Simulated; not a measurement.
The input:

```
crystal:
  lattice:
    - [0.0, 4.08945015, 4.08945015]
    - [4.08945015, 0.0, 4.08945015]
    - [4.08945015, 4.08945015, 0.0]
  atoms:
    - { symbol: Li, position: [0.125, 0.125, 0.125] }
    - { symbol: Li, position: [0.875, 0.875, 0.875] }
    - { symbol: Mn, position: [0.5, 0.5, 0.5] }
    - { symbol: Mn, position: [0.0, 0.5, 0.5] }
    - { symbol: Mn, position: [0.5, 0.5, 0.0] }
    - { symbol: Mn, position: [0.5, 0.0, 0.5] }
    - { symbol: O, position: [0.2628, 0.2628, 0.2628] }
    - { symbol: O, position: [0.2884, 0.7372, 0.7372] }
    - { symbol: O, position: [0.2628, 0.2628, 0.7116] }
    - { symbol: O, position: [0.7372, 0.2884, 0.7372] }
    - { symbol: O, position: [0.7116, 0.2628, 0.2628] }
    - { symbol: O, position: [0.7372, 0.7372, 0.7372] }
    - { symbol: O, position: [0.2628, 0.7116, 0.2628] }
    - { symbol: O, position: [0.7372, 0.7372, 0.2884] }
  symmetry: { detect: false, time_reversal: true }
kpoints:
  mp_grid: { grid: [5, 5, 5], shift: [0, 0, 0] }
  band_path:
    path:
      - [0.0, 0.0, 0.0]
      - [0.5, 0.0, 0.5]
      - [0.625, 0.25, 0.625]
      - [0.375, 0.375, 0.75]
      - [0.0, 0.0, 0.0]
      - [0.5, 0.5, 0.5]
      - [0.5, 0.25, 0.75]
      - [0.5, 0.0, 0.5]
    npoints: 8
magnetization:
  spin_polarized: true
scf:
  occupations: { method: fermi_dirac, width: 0.0134 }
  lower_state_search: "off"
  max_iter: 200
hamiltonian:
  pseudopotentials: { kind: paw }
  xc: pbe
  hubbard:
    projectors: all-electron-ortho-atomic
    sites: [{ species: Mn, l: d, u_eff: 6.92 }]
basis:
  ecutwfc: 420
  fft_grid_basis: typed
output:
  forces: true
  stress: true
  eigenvalues: true
  bader: true
  populations: true
  elf: true
  write_potential: true
  volumetric_format: npy
  dos:
    e_range: [-12, 8]
    de: 0.05
    projected: { site_lists: { Li: [Li], Mn: [Mn], O: [O] } }
checkpoint:
  read: saved_state
```

What Bader charges does it give?

The Bader charges are Mn +1.85 e, Li +0.89 e and O −1.15 e. Summed over the cell, Mn gives up most (7.4 e) and O takes most (9.2 e). O has the largest basins, 12.7 Å³ on average, and Li the smallest, 3.1 Å³.

The structure was built from a prototype or by substitution, so it need not be a known phase. The atoms aren't at rest in this cell (largest force 1.3 eV/Å), so the relaxed material can differ. The cell is at 20 GPa in this functional.

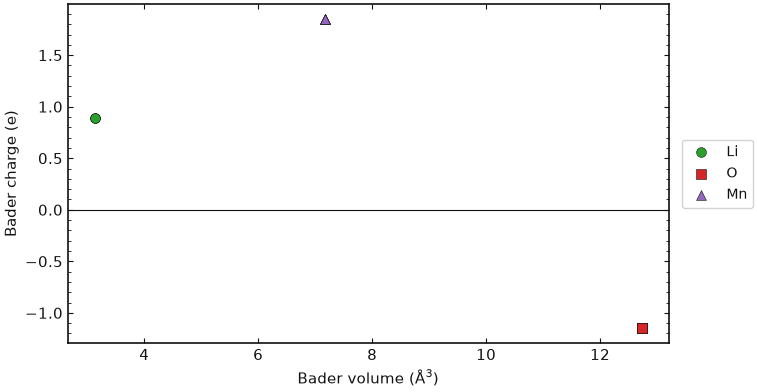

Bader charges of the atoms (positive: electrons lost), against the volumes of their basins.

Time and hardware: the run behind this (14 atoms in its input) took 5.6 min on 2 threads (processor not recorded). The program was a development build.
